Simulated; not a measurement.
**Two runs on LaCoSi**

System: LaCoSi (P4/nmm, 6 atoms in the cell).
Method of run 1: DFT with PBE, PAW plane waves, no spin polarisation.

The structure is a generated one, with these elements put on the sites of a known structure type; it need not be a known phase. Text and figures count atoms from 1; the logs count them from 0 in places.

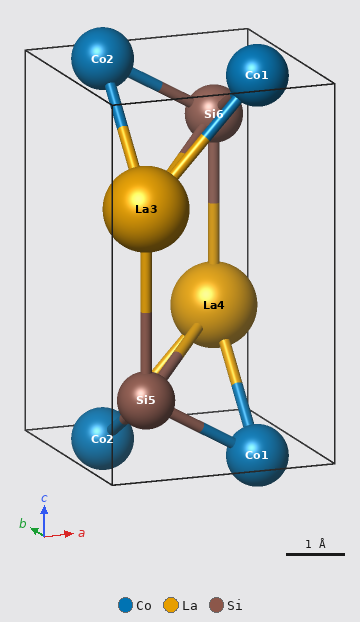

The input geometry (ball-and-stick view of the cell of the calculation, seen slightly off an axis; atoms are numbered from 1 in the order of the input).

### The input, run 1
```yaml
crystal:
  lattice:
    - [4.169729, 0.0, 0.0]
    - [0.0, 4.169729, 0.0]
    - [0.0, 0.0, 6.843448]
  atoms:
    - { symbol: Co, position: [0.75, 0.25, 0.0] }
    - { symbol: Co, position: [0.25, 0.75, 0.0] }
    - { symbol: La, position: [0.25, 0.25, 0.676] }
    - { symbol: La, position: [0.75, 0.75, 0.324] }
    - { symbol: Si, position: [0.25, 0.25, 0.173] }
    - { symbol: Si, position: [0.75, 0.75, 0.827] }
  symmetry: { tolerance: 0.0003 }
kpoints:
  mp_grid: { grid: [4, 4, 3], shift: [0, 0, 0] }
magnetization:
  spin_polarized: false
scf:
  occupations: { method: fermi_dirac }
hamiltonian:
  pseudopotentials: { kind: paw }
  xc: pbe
basis:
  ecutwfc: 420
output:
  forces: true
  stress: true
  eigenvalues: true
```

Command:
```bash
dft run input.yaml --threads 1 --pin off --max-ram 2560MiB --backend cpu --events-out ev --progress --plain --runs-dir out
```

Hardware: 1 thread of Arm Neoverse V2, 24 GiB of memory available, shared host.

### Output, shortened to warnings, some set-up lines, iterations and results (run 1)
```
Basis set: ecut = 420 eV, 2295 PW (Γ), exchange–correlation on 60×60×96 points (8 copies of the dense FFT grid, shifted against one another)
Symmetry: 16 space group operations
k-points: 12 of 48
Initial density: superposition of atomic densities (neutral atoms: chi_scale 0, normalization atom), corrected by the library's trained network
[...]
SCF iter   1: F=—  HF=-24028.048845 eV  |F-HF|=—  |Δ(HF+E_count)|=         —  Δρ=1.05e-2  dr2=1.89e-1  ethr=1.77e-3  ⟨swp⟩=6.2  Hψ=2130  notcnv=0
SCF iter   2: F=—  HF=-24028.043410 eV  |F-HF|=—  |Δ(HF+E_count)|=   5.43e-3  Δρ=3.62e-3  dr2=3.05e-2  ethr=2.96e-4  ⟨swp⟩=2.1  Hψ=596  notcnv=0
SCF iter   3: F=—  HF=-24028.042130 eV  |F-HF|=—  |Δ(HF+E_count)|=   1.28e-3  Δρ=6.82e-4  dr2=1.22e-3  ethr=4.76e-5  ⟨swp⟩=2.0  Hψ=487  notcnv=0
SCF iter   4: F=—  HF=-24028.042149 eV  |F-HF|=—  |Δ(HF+E_count)|=   1.91e-5  Δρ=3.37e-4  dr2=1.25e-4  ethr=1.90e-6  ⟨swp⟩=2.3  Hψ=820  notcnv=0
SCF iter   5: F=—  HF=-24028.042136 eV  |F-HF|=—  |Δ(HF+E_count)|=   1.32e-5  Δρ=1.02e-4  dr2=8.48e-6  ethr=1.95e-7  ⟨swp⟩=2.0  Hψ=662  notcnv=0
SCF iter   6: F=—  HF=-24028.042103 eV  |F-HF|=—  |Δ(HF+E_count)|=   3.31e-5  Δρ=6.18e-5  dr2=4.30e-6  ethr=1.32e-8  ⟨swp⟩=2.0  Hψ=789  notcnv=0
SCF iter   7: F=—  HF=-24028.042103 eV  |F-HF|=—  |Δ(HF+E_count)|=   5.12e-8  Δρ=2.34e-5  dr2=8.49e-7  ethr=6.71e-9  ⟨swp⟩=1.4  Hψ=485  notcnv=0
SCF iter   8: F=—  HF=-24028.042103 eV  |F-HF|=—  |Δ(HF+E_count)|=   1.91e-8  Δρ=1.14e-5  dr2=2.29e-7  ethr=1.33e-9  ⟨swp⟩=1.7  Hψ=480  notcnv=0
SCF iter   9: F=-24028.042103 eV  HF=-24028.042103 eV  |F-HF|=5.53e-9  |Δ(HF+E_count)|=   1.03e-8  Δρ=1.89e-6  dr2=6.61e-9  ethr=1.56e-10  ⟨swp⟩=8.5  Hψ=1986  notcnv=0
SCF 1 converged in 9 iterations: F = -24028.042103 eV  dr2 = 6.61e-9
SCF converged after 9 iterations
Free energy (F): -24028.042103 eV
Harris-Foulkes:  -24028.042103 eV  (|F-HF|=5.53e-9)
Internal energy: -24027.849031 eV  (E = F + TS)
E sigma→0 (E₀):  -24027.945567 eV
Entropy (-TS):   -0.193072 eV (-32.179 meV/atom)
Fermi energy:    12.638023 eV
--- Per-component energies (eV) ---
  E_band       = -674.046783
  E_kinetic    = 1379.685022
  E_local      = -10385.226242  (includes V_loc(G=0)·N_el)
  E_nonlocal   = 1151.883822
  E_hartree    = 4547.961646
  E_xc         = -709.721923
  E_vxc        = -802.610498  (∫ρ·V_xc dr)
  E_paw        = -14890.628779  (= ΣΔE_a)
  E_vpaw       = -1113.692548  (= ΣTr[D̂ρ^β])
  E_aug_tail   = 0.000181  (compensation charges beyond the density's cutoff)
  E_ewald      = -5121.802758
  E_smearing   = -0.193072  (= −TS)
  E_closure    = 0.000000  (closes the sum)
  Σ components = -24028.042103   (vs F -24028.042103, Δ=0.00e0)
--- Forces (eV/Å), atoms counted from 1 ---
  atom   1  Co     0.00000000     0.00000000     0.00000000
  atom   2  Co     0.00000000     0.00000000    -0.00000000
  atom   3  La     0.00000000     0.00000000     0.49108756
  atom   4  La     0.00000000     0.00000000    -0.49108756
  atom   5  Si     0.00000000     0.00000000    -0.30364467
  atom   6  Si    -0.00000000     0.00000000     0.30364467
  max |Σ_I F_I| component: 5.55e-17 eV/Å
--- Stress (GPa, compression-positive) ---
       -3.990429       0.000000       0.000000
        0.000000      -3.990429       0.000000
        0.000000       0.000000       0.295590
  P = ⅓ Tr σ = -2.5618 GPa (-25.618 kbar)
```

For run 2 the input was changed thus:
```diff
-  symmetry: { tolerance: 0.0003 }
+  symmetry: { detect: false }
+  mixing: { preconditioner: kerker }
+  hubbard: { sites: [{ species: La, l: f, u_eff: 8.0 }], double_counting: fll }
+  write_density: true
+  write_potential: true
+  elf: true
+  volumetric_format: npy
```

How does run 2 compare with run 1?

The total energies belong to different models, so their difference says nothing on which is more stable or more accurate. The pressure goes from −2.56 to −0.77 GPa. The largest force goes from 0.491 to 0.377 eV/Å. The SCF takes 14 iterations against 9. The irreducible k-points go from 12 to 26. On the same kind of shared host run 2 took about 6.7 times as long. The two runs start from different initial densities, which also moves the count.

### Output, shortened to warnings, some set-up lines, iterations and results (run 2)
```
Basis set: ecut = 420 eV, 2295 PW (Γ), exchange–correlation on 60×60×96 points (8 copies of the dense FFT grid, shifted against one another)
Symmetry: 1 space group operations
k-points: 26 of 48 (time reversal used)
Initial density: superposition of atomic densities (chi_scale 0.1, normalization cell, long waves of neutral atoms under a Hubbard term (reshape's long-wave potential 0.08 eV rms, cloud 3.33 Å wide))
[...]
SCF iter   1: F=—  HF=-24030.420891 eV  |F-HF|=—  |Δ(HF+E_count)|=         —  Δρ=2.29e-1  dr2=6.59e1  ethr=3.10e-3  ⟨swp⟩=7.3  Hψ=4896  notcnv=0
SCF iter   2: F=—  HF=-24046.878371 eV  |F-HF|=—  |Δ(HF+E_count)|=    1.65e1  Δρ=4.44e-1  dr2=1.73e2  ethr=3.10e-3  ⟨swp⟩=5.3  Hψ=3323  notcnv=0  recentre
SCF iter   3: F=—  HF=-24027.503032 eV  |F-HF|=—  |Δ(HF+E_count)|=    1.94e1  Δρ=7.32e-2  dr2=5.67e0  ethr=3.10e-3  ⟨swp⟩=4.3  Hψ=2925  notcnv=0  defer=1
SCF iter   4: F=—  HF=-24027.262770 eV  |F-HF|=—  |Δ(HF+E_count)|=   2.40e-1  Δρ=2.20e-2  dr2=4.25e-1  ethr=3.10e-3  ⟨swp⟩=3.3  Hψ=2032  notcnv=0
SCF iter   5: F=—  HF=-24027.232341 eV  |F-HF|=—  |Δ(HF+E_count)|=   3.04e-2  Δρ=1.25e-2  dr2=2.40e-1  ethr=6.64e-4  ⟨swp⟩=3.2  Hψ=1995  notcnv=0  defer=1
[... 5 lines ...]
SCF iter  11: F=—  HF=-24027.221260 eV  |F-HF|=—  |Δ(HF+E_count)|=   3.04e-6  Δρ=2.21e-4  dr2=6.32e-5  ethr=2.17e-8  ⟨swp⟩=2.7  Hψ=1677  notcnv=0
SCF iter  12: F=—  HF=-24027.221257 eV  |F-HF|=—  |Δ(HF+E_count)|=   2.74e-6  Δρ=3.53e-5  dr2=1.82e-6  ethr=2.17e-8  ⟨swp⟩=2.0  Hψ=1288  notcnv=0
SCF iter  13: F=—  HF=-24027.221257 eV  |F-HF|=—  |Δ(HF+E_count)|=   1.41e-9  Δρ=2.58e-5  dr2=8.92e-7  ethr=2.85e-9  ⟨swp⟩=1.8  Hψ=1368  notcnv=0
SCF iter  14: F=-24027.221257 eV  HF=-24027.221257 eV  |F-HF|=8.93e-9  |Δ(HF+E_count)|=   3.36e-8  Δρ=3.38e-6  dr2=1.07e-8  ethr=1.56e-10  ⟨swp⟩=11.5  Hψ=9244  notcnv=0
SCF 1 converged in 14 iterations: F = -24027.221257 eV  dr2 = 1.07e-8
SCF converged after 14 iterations
Free energy (F): -24027.221257 eV
Harris-Foulkes:  -24027.221257 eV  (|F-HF|=8.93e-9)
Internal energy: -24027.024766 eV  (E = F + TS)
E sigma→0 (E₀):  -24027.123011 eV
Entropy (-TS):   -0.196491 eV (-32.749 meV/atom)
Fermi energy:    12.712387 eV
--- Per-component energies (eV) ---
  E_band       = -673.984308
  E_kinetic    = 1381.749477
  E_local      = -10383.566124  (includes V_loc(G=0)·N_el)
  E_nonlocal   = 1147.284359
  E_hartree    = 4547.573790
  E_xc         = -711.278281
  E_vxc        = -804.528956  (∫ρ·V_xc dr)
  E_hubbard    = 0.430417  (on-site DFT+U / exact-exchange correction)
  E_vhub       = 0.428718  (the Hubbard potential's part of the band-sum identity)
  E_paw        = -14887.415828  (= ΣΔE_a)
  E_vpaw       = -1110.504409  (= ΣTr[D̂ρ^β])
  E_aug_tail   = 0.000181  (compensation charges beyond the density's cutoff)
  E_ewald      = -5121.802758
  E_smearing   = -0.196491  (= −TS)
  E_closure    = 0.000000  (closes the sum)
  Σ components = -24027.221257   (vs F -24027.221257, Δ=0.00e0)
--- Forces (eV/Å), atoms counted from 1 ---
  atom   1  Co     0.00000021    -0.00000023     0.00000004
  atom   2  Co    -0.00000030    -0.00000001     0.00000006
  atom   3  La    -0.00000017    -0.00000003     0.31769398
  atom   4  La     0.00000016     0.00000010    -0.31769380
  atom   5  Si    -0.00000009     0.00000001    -0.37663743
  atom   6  Si     0.00000025     0.00000022     0.37663717
  max |Σ_I F_I| component: 6.31e-8 eV/Å
--- Stress (GPa, compression-positive) ---
       -2.529011      -0.000001      -0.000000
       -0.000001      -2.529010      -0.000000
       -0.000000      -0.000000       2.751219
  P = ⅓ Tr σ = -0.7689 GPa (-7.689 kbar)
Occupation matrices written to [file]
```

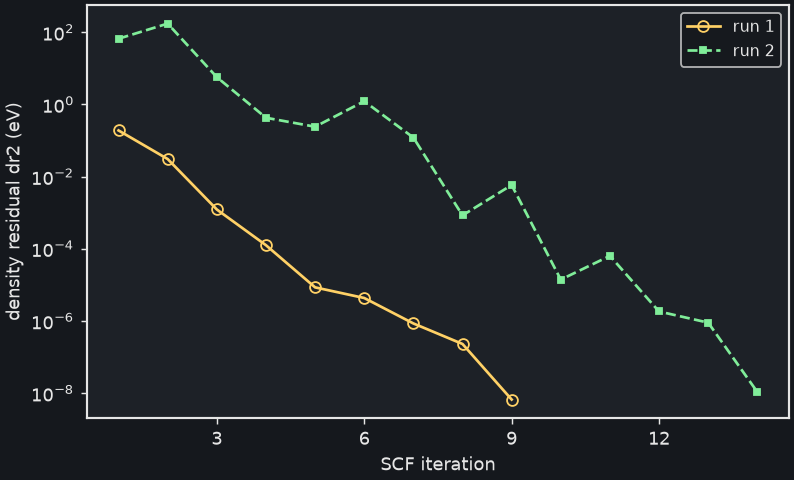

Convergence of the two runs: density residual dr2 against the SCF iteration. Run 1 takes 9 iterations in all, and run 2 takes 14.

### The two runs side by side

```tsv
quantity	run 1	run 2
outcome	converged	converged
free energy per atom (eV)	−4004.6737	−4004.5369
energy per atom, smearing taken to zero (eV)	−4004.6576	−4004.5205
pressure (GPa)	−2.56	−0.77
largest force (eV/Å)	0.491	0.377
SCF iterations	9	14
irreducible k-points	12	26
plane waves at Γ	2295	2295
wall time (shared host)	3.7 s	25 s
```

For both runs: The run has no spin polarisation, so a magnetic state may lie lower.
